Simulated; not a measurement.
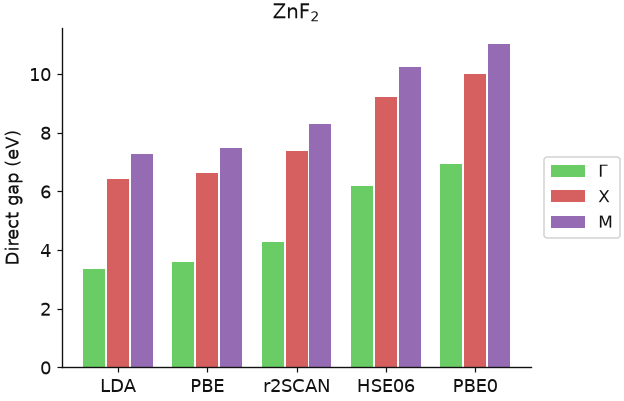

Direct gap at each named k point, by several methods on one cell of rutile-type ZnF₂, space group P4_2/mnm, 6 atoms in the cell, relaxed with r2SCAN; a = 4.703 Å, c = 3.127 Å (tetragonal axes). All runs are without spin-orbit coupling and carry no moments. The cell is at 6 GPa in PBE.

### Does PBE0 open these direct gaps by one amount over PBE?

The shifts are +3.34 eV at Γ, +3.38 eV at X and +3.54 eV at M, and at points that aren't plotted +3.65 eV (Z), +3.67 eV (R) and +3.69 eV (A): over the named points that both runs hold, a spread of 0.35 eV on a mean of 3.54 eV, so one shift describes them only roughly.

### How do the methods rank at Γ?

From low to high: LDA 3.37, PBE 3.58, r2SCAN 4.28, HSE06 6.17, PBE0 6.92 eV.

| method | program | Γ (eV) | X (eV) | M (eV) |
| --- | --- | --- | --- | --- |
| LDA | unnamed code | 3.37 | 6.41 | 7.28 |
| PBE | unnamed code | 3.58 | 6.62 | 7.48 |
| r2SCAN | unnamed code | 4.28 | 7.36 | 8.28 |
| HSE06 | unnamed code | 6.17 | 9.23 | 10.25 |
| PBE0 | unnamed code | 6.92 | 10.00 | 11.02 |

Settings. LDA: built-in PAW set, 6×6×8 k mesh, 420 eV cutoff, fixed occupations. PBE: built-in PAW set, 6×6×8 k mesh, 420 eV cutoff, Fermi-Dirac smearing of 0.02 eV. r2SCAN: built-in PAW set, 6×6×8 k mesh, 500 eV cutoff, fixed occupations. HSE06: built-in PAW set, 4×4×6 k mesh, 420 eV cutoff, fixed occupations. PBE0: built-in PAW set, 4×4×6 k mesh, 420 eV cutoff, fixed occupations.

These are five of the 6 methods that were run on this cell. The cell was built by a generator and needn't be a form met in nature. LDA, r2SCAN, HSE06 and PBE0: the PAW data sets were made with another functional. LDA, GGA and most meta-GGA functionals understate gaps.

Wall-clock times with 6 atoms in the input: LDA single point, 2.6 s; PBE band structure, 3.9 s; r2SCAN single point, 5.2 s; PBE0 single point, 61 s; HSE06 single point, 69 s. They ran on 4 threads of AMD EPYC 7R43 (Zen 3). Launch command: `dft run input.yaml --threads 4 --pin off --max-ram 7372MiB --backend cpu --events-out ev --progress --plain --runs-dir out`. This isn't a like-for-like benchmark. The hosts were shared, so the times are rough. The program was a development build.
